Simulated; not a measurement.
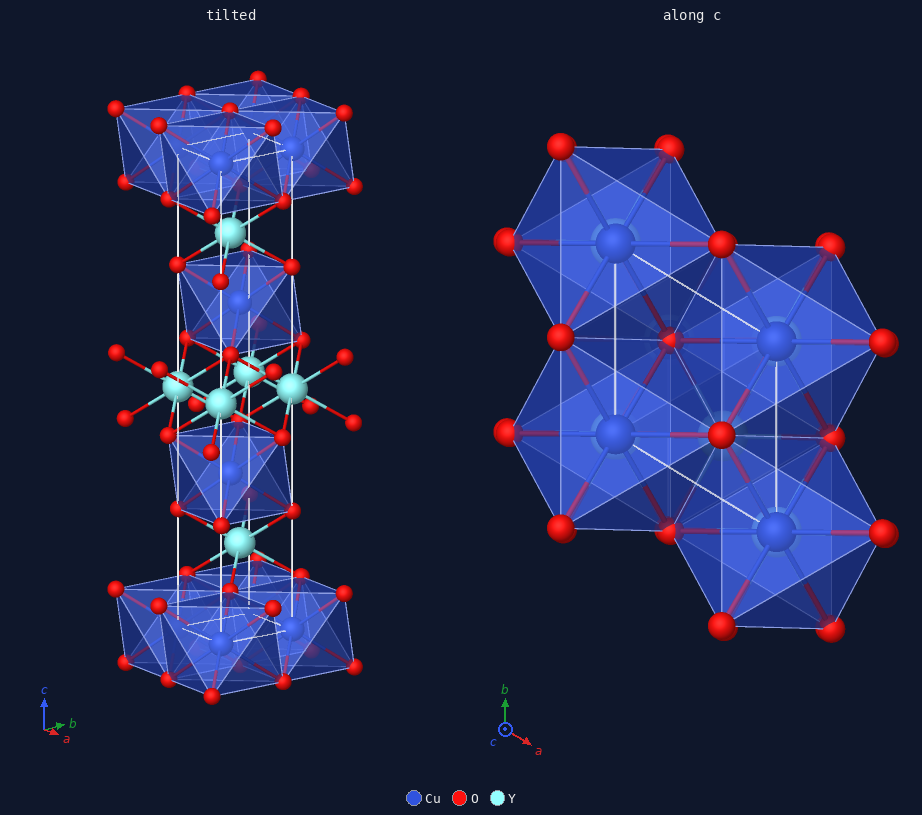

Polyhedral drawing of the structure, looking slightly off an axis and along the c axis. The lines enclose the drawn cell (a repeat of the simulation cell); boundary atoms appear with their images. Some neighbours outside the box are added.

YCuO2, a = 3.434 Å, b = 3.479 Å, c = 14.328 Å, α = 90.00°, β = 90.00°, γ = 121.28°. Strictly the space group is P-1 (No. 2, within 0.01 Å). It is a distorted form of a rhombohedral (trigonal R) structure, space group R-3m (No. 166) within 0.25 Å: α-NaFeO₂ type. The structure was taken from a structure type filled with these elements by a generator (whether the compound takes this form wasn't checked). The cell was then strained or its atoms displaced on purpose. The program was used for an electronic-structure calculation on it.

This one geometry was computed with an electronic-structure code (DFT, plane waves, PAW) at three levels of theory: PBE, HSE06 and r2SCAN. It was relaxed with r2SCAN and then strained.

**Which level gives the highest pressure at this volume, and what does that say about its equilibrium volume?**

Highest: PBE (3.4 GPa), which points to the largest equilibrium volume. Lowest, with the smallest volume: HSE06 (0.0 GPa) and r2SCAN (0.0 GPa). Levels within 0.5 GPa of each other can't be told apart.

**How does the band gap change with the level of theory?**

PBE: a gap of 0.76 eV, indirect; r2SCAN: a gap of 1.19 eV, indirect; HSE06: a gap of 2.70 eV, indirect.

**Collect the results in a table.**

| level | cutoff (eV) | k-mesh of the run's cell | gap (eV) | pressure (GPa) |
| --- | --- | --- | --- | --- |
| PBE | 420 | 8×8×8 | 0.76 | 3.4 |
| HSE06 | 420 | 6×6×6 | 2.70 | 0.0 |
| r2SCAN | 500 | 8×8×8 | 1.19 | 0.0 |

Gaps are taken on the k-mesh, the band path or extra points of each run.

Wall-clock times with 4 atoms in the input: PBE single point, 15 s; r2SCAN single point, 42 s; HSE06 single point, 7.5 min. They ran on 2 threads of Intel Xeon at 2.5 GHz (Skylake/Cascade Lake). Launch command: `dft run input.yaml --threads 2 --pin off --max-ram 2211MiB --backend cpu --events-out ev --progress --plain --runs-dir out`. The times give a sense of scale, and aren't a controlled comparison. The hosts were shared with other jobs. The program was a development build.
